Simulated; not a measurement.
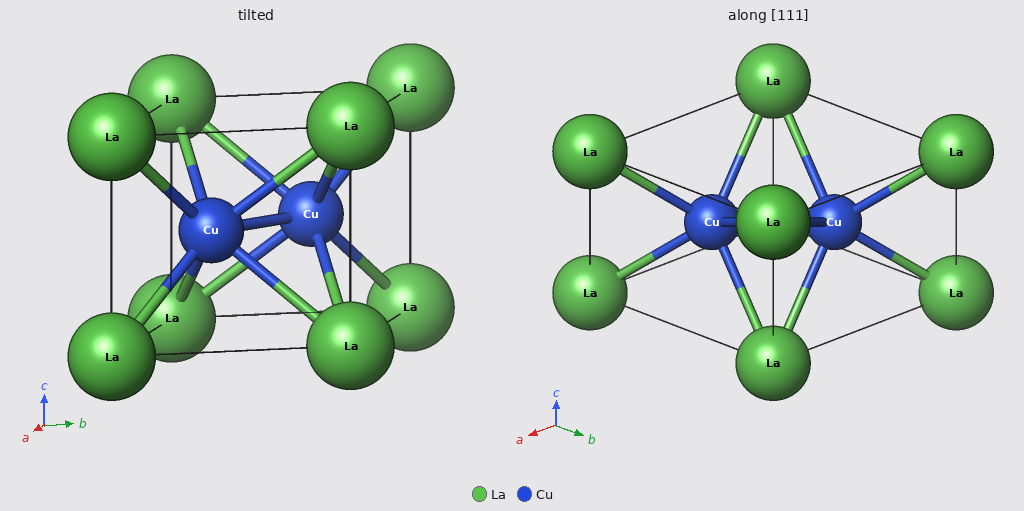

Drawn in the ball-and-stick manner and seen slightly off an axis and along [111]. The frame is the conventional unit cell; atoms at its boundary are shown with their periodic copies. Cell: a = 4.250 Å, b = 4.250 Å, c = 3.809 Å, α = 90.00°, β = 90.00°, γ = 120.00°.

Caption:

Its composition is LaCu₂. The lattice is primitive hexagonal and the space group P6/mmm (No. 191). The arrangement is known as AlB₂ type. The cell comprises 1 formula unit: 1 La, 2 Cu. Each La atom is coordinated by twelve Cu at about 3.1 Å. About every Cu there are six La and three Cu (about 3.1 Å to La, 2.5 Å to Cu). The bonds build a three-dimensional framework.

Source of the structure: a structure type known for this compound. Earlier steps of the study may have refined or changed the cell and positions. The program was used for an electronic-structure calculation on it.

Cost: the PBEsol phonon run behind this took 5 min of wall time on 8 threads of AMD EPYC 7R43 (Zen 3), with a peak memory of 6.7 GiB. The host was shared, and the program was a development build.
